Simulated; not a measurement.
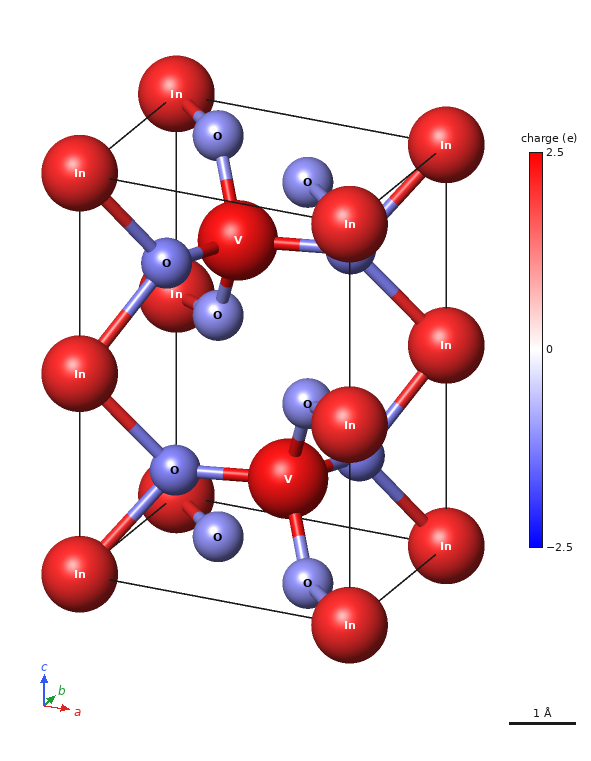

Crystal structure, ball-and-stick style, seen slightly off an axis. Atoms at the boundary of the simulation cell (the box) are drawn once for each face, edge or corner they touch. The atoms of this VInO$_{4}$ cell are coloured by their Bader charge.

Level of theory: DFT, PAW plane waves, r2SCAN. Settings were wavefunction cutoff 500 eV, 5×5×4 k-points, Fermi-Dirac smearing of 0.1 eV, no spin polarisation.

### Who donates electrons here and who accepts them?

Most positive: V; most negative: O. Charges: about V +2.3 e; In +2.0 e; O -1.2 to -1.0 e.

The structure is a generated cell, made by putting these elements into a known structure type (the compound may or may not exist in this form); no relaxation was done. The program was used for an electronic-structure calculation on it.

At this level of theory the cell isn't at rest (stretched, at -8 GPa and force components up to 2.3 eV/Å), so its distances can differ from those at equilibrium, the more so the softer the solid.

Run time: the run behind this (12 atoms in its input) took 2.3 min of wall time on one thread (processor not recorded). The program was a development build.
